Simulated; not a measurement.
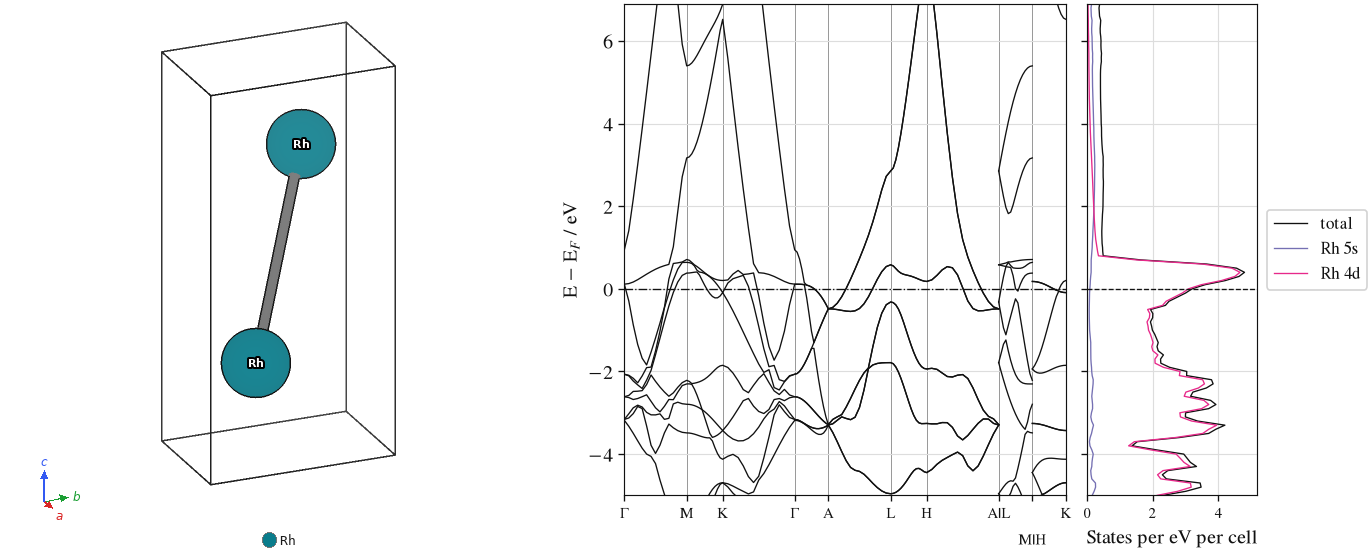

Band structure and density of states of Rh, space group P6_3/mmc, 2 atoms in the cell, hcp type, beside the structure. Method: DFT r2SCAN, scalar-relativistic, plane waves, PAW, no spin polarisation, 18×18×10 k mesh, 600 eV cutoff. Energies are counted from the Fermi level. The partial curves are projected on Löwdin-orthogonalised atomic shells.

A metal: 5 bands cross the Fermi level along this path. Bands cross the Fermi level on Γ–M, M–K, K–Γ, Γ–A, A–L, H–A, L–M and H–K, and not on L–H. At M the nearest levels lie 2.21 eV below and 0.38 eV above the Fermi level. The density of states at the Fermi level is about 3.4 per eV and cell (mean within 0.25 eV), or 1.7 per atom.

The run has no spin polarisation, and a density of states this high at the Fermi level may favour a magnetic state.

Time and hardware: the r2SCAN single point behind this (2 atoms in its input) took 33 s of wall time on 2 threads (processor not recorded). The program was a development build.
